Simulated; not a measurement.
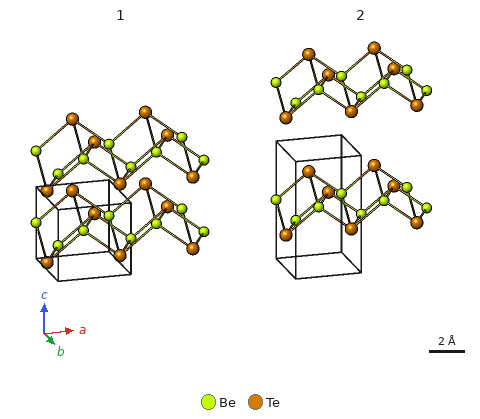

Two geometries of crystalline BeTe (a generated structure, set up in P4/nmm) (coarse preliminary run), drawn at one scale. One is the start of a relaxation, the other its converged end. Style: ball-and-stick. Shown: the cell of the calculation, repeated 2 × 1 × 2 with one cell outlined, from a free direction.

Level of theory: DFT PBE, scalar-relativistic, plane waves, PAW. (plane-wave cutoff 420 eV; k-point mesh 4 × 4 × 4; occupations gaussian; smearing width 0.1 eV; no spin polarisation; cell and atoms relaxed; force threshold 0.04 eV/Å; at most 70 steps)

> Which one is relaxed?

Structure 2 is the relaxed one. After 17 accepted moves (20 points after the start) the energy has fallen by 715 meV per atom. The largest force component goes from 3.4 to 0.021 eV/Å. Pressure: −2.56 GPa at the start and 0.09 GPa at the end. The SCF was repeated 3 times at an unchanged geometry on a basis and grid sized afresh for the cell, which shifted the energy by 22.7 meV per atom at most. The largest moves relative to the cell, 1.31 Å, are those of Te atoms. Be stays in place. The volume changes by +32.0 %, with a = b 4.384 → 3.935 Å (−10.2 %), c 4.340 → 7.110 Å (+63.8 %). Near-neighbour distances that change, for instance: Te–Te 3.226 → 4.935 Å, Be–Te 2.788 → 2.485 Å. The space group stays P4/nmm (No. 129).

Run time: a run of the PBE cell relaxation behind this (4 atoms in its input) took 41 s of wall time on one thread of Arm Neoverse V2, with a peak memory of 0.36 GiB. The command was `dft run input.yaml --threads 1 --pin off --max-ram 2560MiB --backend cpu --events-out ev --progress --plain --runs-dir out`. The host was shared with other jobs. The program was a development build.
